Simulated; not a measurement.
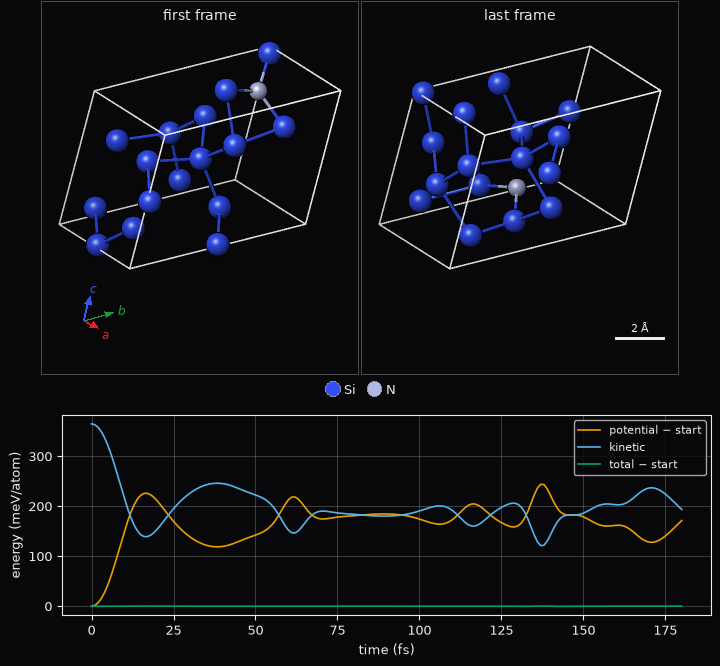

First-principles dynamics of Si with an interstitial N (17 atoms in the cell), 180 fs long. Style: ball-and-stick. Shown: the reduced simulation cell, slightly off an axis. Bonds to atoms that aren't drawn are left out. Lengths and directions refer to the drawn axes.

All numbers below come from DFT LDA, scalar-relativistic, plane waves, PAW. Run with plane-wave cutoff 420 eV; k-point mesh 2 × 2 × 2; Fermi-Dirac smearing 0.02 eV; spin collinear; constant energy (NVE); velocities drawn for 3000 K; time step 1 fs.

How well is the energy conserved, and can the run be trusted?

The total energy stays between −0.13 and 0.61 meV per atom of its start. A straight-line fit has a slope that amounts to −0.03 meV per atom over 180 fs (under 0.1 % of the mean kinetic energy), and the ripple about it is 0.3 % of the kinetic energy's fluctuation. With a drift under 2 % and a ripple under 7 %, the integration is accurate. Over the second half the temperature averages 1566 K (spread ±199 K). The first frame carries almost no forces, so kinetic energy first flows into potential energy: the temperature drops from 3000 to 1145 K within 17 fs, and without a thermostat its mean stays below the start. The potential energy in the second half lies on average 175 meV per atom above the first frame.

Limits of the set-up: the k-point mesh may be coarse for a cell with partly filled bands; the periodic images lie only 7.7 Å apart, so the values are limited by the cell's size.

Cost: 19 min on 1 thread of Arm Neoverse V1, on a shared host, peak memory 0.61 GiB.
